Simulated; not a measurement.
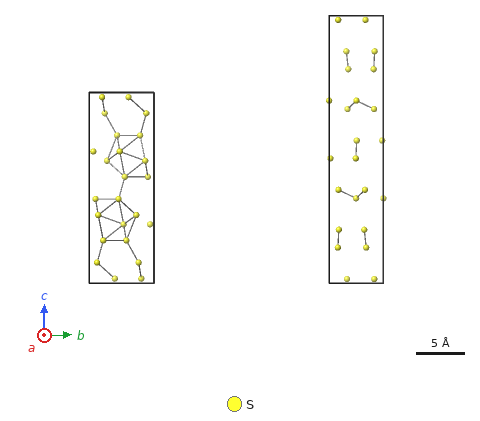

Two geometries of crystalline S (built on the alpha-boron_166 type) (coarse preliminary run), drawn at one scale. One is the start of a relaxation, the other its converged end. The picture is a ball-and-stick view of the conventional cell (3 times the calculation's cell), seen along the a axis. Lengths and directions refer to the drawn axes.

The calculation used DFT r2SCAN, scalar-relativistic, plane waves, PAW. (plane-wave cutoff 500 eV; k-point mesh 3 × 3 × 3; occupations gaussian; smearing width 0.1 eV; no spin polarisation; cell and atoms relaxed; force threshold 0.04 eV/Å; at most 70 steps)

**Which one is relaxed?**

The right one is the relaxed one. Case: alpha-boron type (R-3m, No. 166). The energy falls by 1408 meV per atom in 15 accepted moves (19 points after the start). Largest force component: 1.4 eV/Å at the start, 0.026 eV/Å at the end. Pressure: −7.48 GPa at the start and 0.04 GPa at the end. The line search rejected the trial steps at points 3, 12 of the run, counted from 0. At 2 points the geometry stayed and the basis and grid were re-selected for the new cell (energy shift of 3.5 meV per atom at most each time). The largest moves relative to the cell, 0.82 Å, are those of S atoms. The drawn cell changes as follows: a = b 7.825 → 6.508 Å (−16.8 %), c 20.017 → 28.084 Å (+40.3 %); the volume changes by −3.0 %. Some distances before and after: S–S 2.864 → 4.188 Å, S–S 2.875 → 3.765 Å, S–S 2.840 → 2.053 Å, S–S 2.659 → 1.886 Å. The space group stays R-3m (No. 166).

Timing: the r2SCAN cell relaxation behind this (12 atoms in its input) needed 5 min of wall time on one thread (processor not recorded). The program was a development build.
